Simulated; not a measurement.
Ta (Pm-3m, No. 221): the input geometry of an electronic-structure calculation (not necessarily at equilibrium); the starting structure was generated, so it need not be a known form of this composition.

```
CELL_PARAMETERS angstrom
2.76018 0.00000 0.00000
0.00000 2.76018 0.00000
0.00000 0.00000 2.76018
ATOMIC_POSITIONS crystal
Ta 0.00000 0.00000 0.00000
```

Q: What will a map of the projected electrostatic potential along [111] show? Computed as the sum of neutral-atom potentials (tabulated electron scattering factors, B = 0.3 Å²) projected along the beam and smoothed by 0.25 Å; brighter is more positive.

A: The columns repeat on a hexagonal net with a repeat of 2.25 Å (plane group p6mm). All columns are alike (Ta). The shortest distance between visible columns is 2.25 Å in projection. Along the beam the structure repeats every 4.78 Å (by the cell; the image doesn't show it).

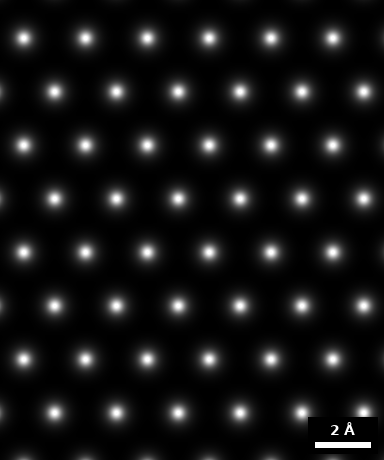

The simulated image.

Q: What mean inner potential do neutral atoms give for this crystal?

A: About 29 V (the sum of the forward scattering factors over the cell volume; bonding usually lowers the true value).

Run time: the run behind this took 1.2 s of wall time on 2 threads of Intel Xeon 6975P-C (Granite Rapids). The host was shared, so the time is rough. The program was a development build.
